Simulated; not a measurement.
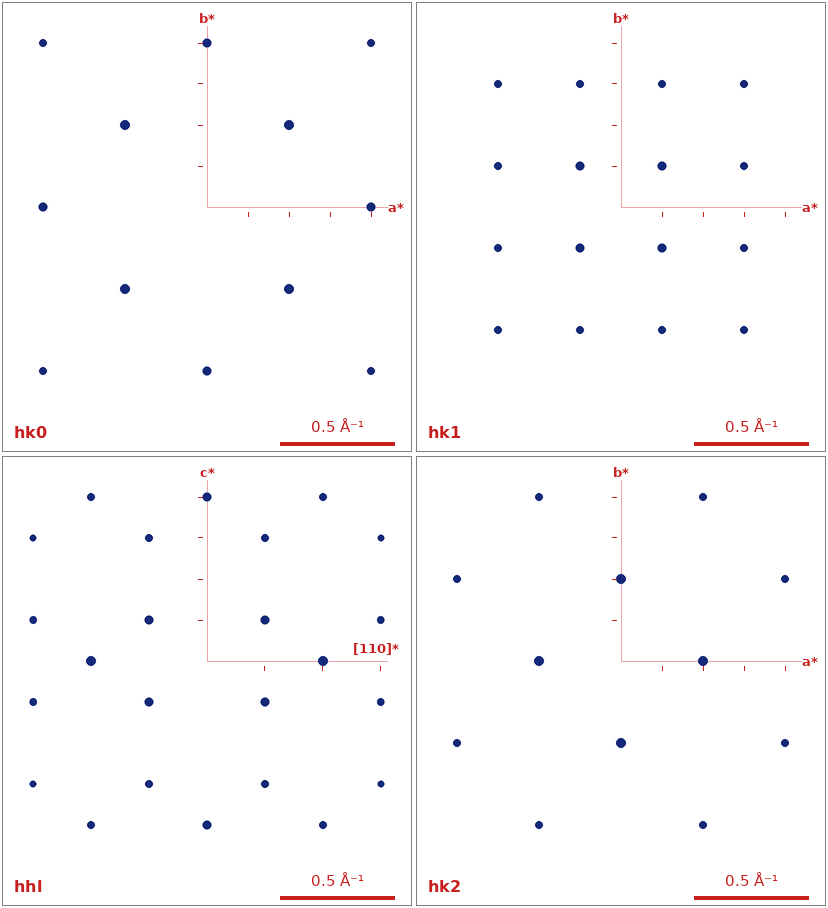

Four undistorted layers of reciprocal space, calculated for a single crystal (X-rays, kinematic |F|², B = 0.5 Å²). Tick marks count the reciprocal lattice steps of the conventional cell along each axis.

The compound is Ru. Structure: the geometry relaxed with the program, DFT, BLYP, plane waves (420 eV) with PAW, scalar-relativistic; the starting structure was generated, so it need not be a known form of this composition.

**What cell do the layers give?**

a* = 0.181, b* = 0.181, c* = 0.181 Å⁻¹; the cell is cubic with a = 5.54 Å.

**List the systematic absences.**

Reflections are present only under these conditions. hkl: h + k = 2n, h + l = 2n; hk0: h = 2n, h + k = 4n; hhl: h + l = 2n; h00: h = 4n. The lattice is face-centred (F). Further gaps, such as 2 2 2, 4 4 2, come from atoms on special positions, not from the group's general conditions.

**Which space groups fit?**

The intensities have Laue symmetry m-3m (the hk0 layer shows 4mm, hk1 shows 4mm). With these conditions only Fd-3m (No. 227) fits.

The BLYP relaxation behind this (2 atoms in its input) took 3.5 s of wall time on 2 threads of Intel Xeon 6975P-C (Granite Rapids). Command: `dft run input.yaml --threads 2 --pin off --max-ram 5120MiB --backend cpu --events-out ev --progress --plain --runs-dir out`. The host was shared with other jobs. The program was a development build.
